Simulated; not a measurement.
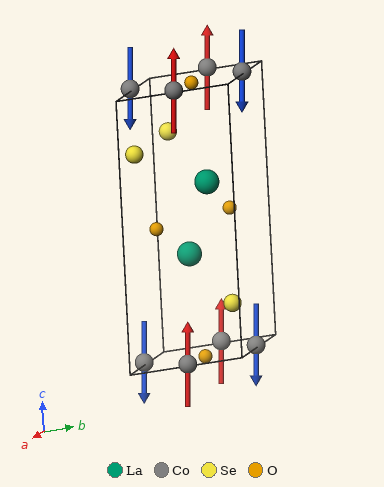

Shown here is a spheres-only view of the crystal, taken slightly off an axis. The lines enclose the simulation cell; boundary atoms appear with their images. Arrows are the site magnetic moments above 0.25 μB (those induced on non-metal atoms are left out); longer means larger, and red and blue are up and down (without spin-orbit coupling the axis itself is arbitrary).

This is one of several states within 2 meV/atom of each other for La2Co2Se2O3. All computed values are from the program, DFT, PAW plane waves, PBE+U. Settings: a cutoff energy of 420 eV, k-point mesh 4×5×2, Fermi-Dirac smearing of 0.1 eV, U_eff = 5.96 eV on Co d, collinear spins.

**How are the moments ordered?**

Antiferromagnetic (within this cell). Site moments: 1 Co +2.5 μB and 1 Co −2.4 μB. The net spin moment of the whole cell is 0.0 μB.

Provenance: a known structure type with the cell strained and the atoms shaken on purpose; not relaxed. An electronic-structure calculation with the program was run on it.

At this level of theory the cell isn't at rest (force components up to 3.3 eV/Å), so its distances can differ from those at equilibrium, the more so the softer the solid, and its magnetic state may change on relaxation.

Cost: the run behind this (9 atoms in its input) took 6.5 min of wall time on 2 threads (processor not recorded). The program was a development build.
